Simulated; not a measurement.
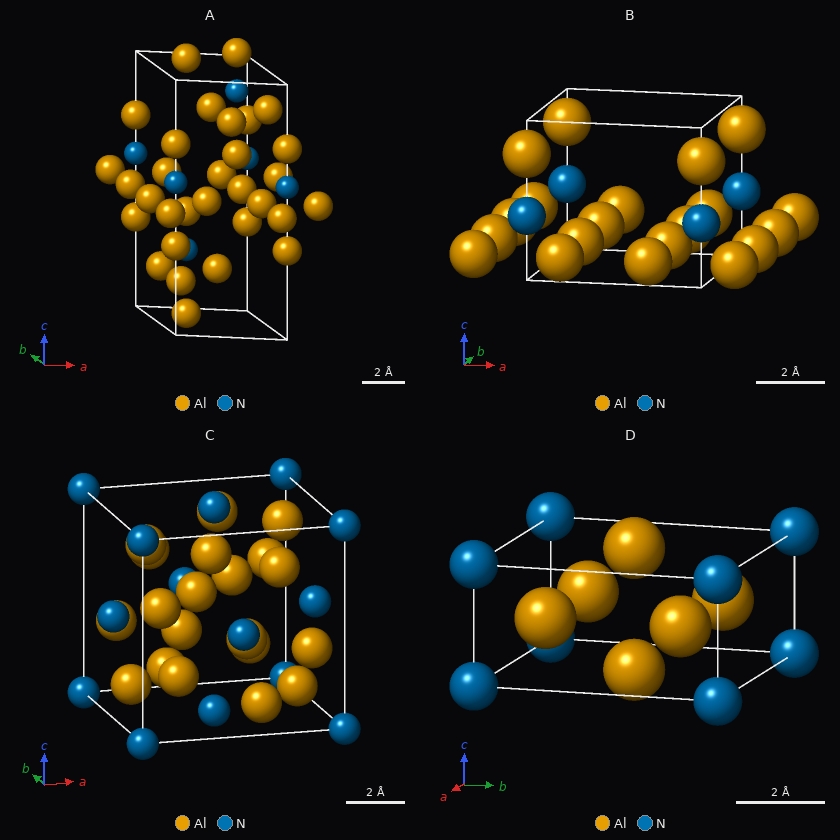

Four structures of Al$_{5}$N, each relaxed to rest (conventional cells in solid outline, small ones repeated, each panel with its own scale). Method: DFT PBE, scalar-relativistic, plane waves, PAW, without spin polarisation.

**Give the type and space group of each panel.**

A: 18 atoms a cell on a rhombohedral (trigonal R) lattice, R3m; B: 6 atoms a cell on a primitive tetragonal lattice, P4mm; C: 24 atoms a cell on a face-centred cubic lattice, F-43m; D: 6 atoms a cell on a primitive tetragonal lattice, P4/mmm.

**Which of these is lowest in energy, and how far above it do the others lie?**

A, then B (+238 meV/atom), D (+374 meV/atom) and C (+884 meV/atom), energies at zero smearing.

**Collect the results in a table.**

| panel | structure | E − E(lowest) (meV/atom) | volume (Å³/atom) | gap (eV) |
| --- | --- | --- | --- | --- |
| A | R3m | 0 | 18.2 | metal |
| B | P4mm | 238 | 22.3 | metal |
| D | P4/mmm | 374 | 16.4 | metal |
| C | F-43m | 884 | 16.3 | metal |

Some of these may be structure types tried for this composition rather than known phases, and the most stable form need not be among them. Gaps are taken on the k-mesh, the band path or extra points of each run.

Cost: 4 timed runs behind this (PBE cell relaxation; inputs of 6 atoms) needed 24 s to 1.9 min of wall time each, on one thread of AMD EPYC 7R43 (Zen 3) or Intel Xeon at 2.7 GHz. Launch command of the longest: `dft run input.yaml --threads 1 --pin off --max-ram 2560MiB --backend cpu --events-out ev --progress --plain --runs-dir out`. The hosts were shared with other jobs. The program was a development build.
